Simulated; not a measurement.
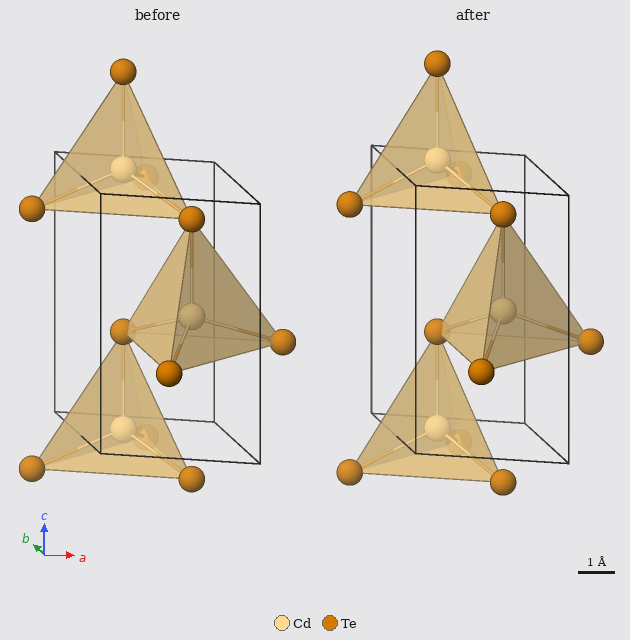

Left: a crystal of CdTe (built on the wurtzite type) at its r2SCAN-relaxed geometry. Right: the same structure after one change, at the same scale. The picture is a polyhedral view of the cell of the calculation, seen slightly off an axis.

Method: DFT, PBE, plane waves, PAW. (plane-wave cutoff 420 eV; k-point mesh 6 × 6 × 4; occupations fermi dirac; smearing width 0.02 eV; no spin polarisation)

Question: Which change leads from the left to the right?

Answer: The cell is strained by +3.1 % along c and −4.0 % across it (volume −5.0 %). The atoms and the free axis were relaxed with r2SCAN under that strain, and this is a single point on that geometry.

Question: And its effect?

Answer: Energy change: +36.1 meV per atom. The pressure goes from 1.0 to 3.1 GPa. The principal stresses (compression positive) are 1.2 GPa along c and 4.0 GPa across it. The forces stay under 0.01 eV/Å. Some distances before and after: Cd–Te 2.841 → 2.794 to 2.817 Å. The space group stays P6_3mc (No. 186).

Of two timed runs behind this (PBE single point; inputs of 4 atoms), the shorter took 4.5 s of wall time and the longer 4.6 s, on 2 threads of AMD EPYC 7R13 (Zen 3). The hosts were shared with other jobs. The program was a development build.
